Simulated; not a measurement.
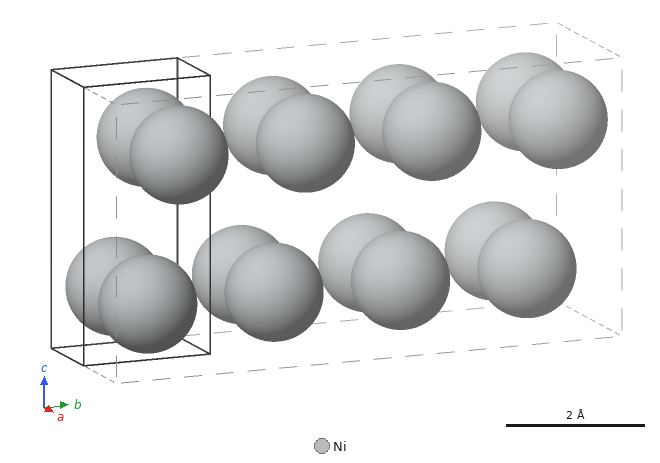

Crystal structure, spheres-only style, seen slightly off an axis. The simulation cell (solid box) is repeated to 2×4×1 cells.

Input for the calculation:
```yaml
crystal:
  lattice:
    - [2.4458371995, 0.0, 0.0]
    - [-1.2229185998, 2.1181571482, 0.0]
    - [0.0, 0.0, 4.0771023895]
  atoms:
    - { symbol: Ni, position: [0.3333333333, 0.6666666667, 0.75] }
    - { symbol: Ni, position: [0.6666666667, 0.3333333333, 0.25] }
basis:
  ecutwfc: 500
  ecutrho_ratio: 4
kpoints:
  mp_grid: { grid: [20, 20, 10] }
hamiltonian:
  xc: r2scan
scf:
  occupations: { method: gaussian, width: 0.05 }
output:
  forces: true
  stress: true
  eigenvalues: true
```

The calculation used DFT r2SCAN, scalar-relativistic, plane waves, PAW, with plane waves to 500 eV, a 20×20×10 sampling of the Brillouin zone, Gaussian smearing of 0.05 eV, no spin polarisation (a spin-restricted run, not always the ground state).

### Is it conducting or gapped at this level?

No gap: in this calculation bands cross the Fermi level.

### How far is the cell from zero pressure?

The computed pressure is -3.0 GPa (stretched: it would shrink).

Origin of the cell: a structure type filled with this element by a generator (whether the element takes this form wasn't checked). Earlier steps of the study may have refined or changed the cell and positions. It was the input of a calculation with the program.

Time and hardware: the r2SCAN single point behind this (2 atoms in its input) took 8.2 s on 2 threads (processor not recorded). The program was a development build.
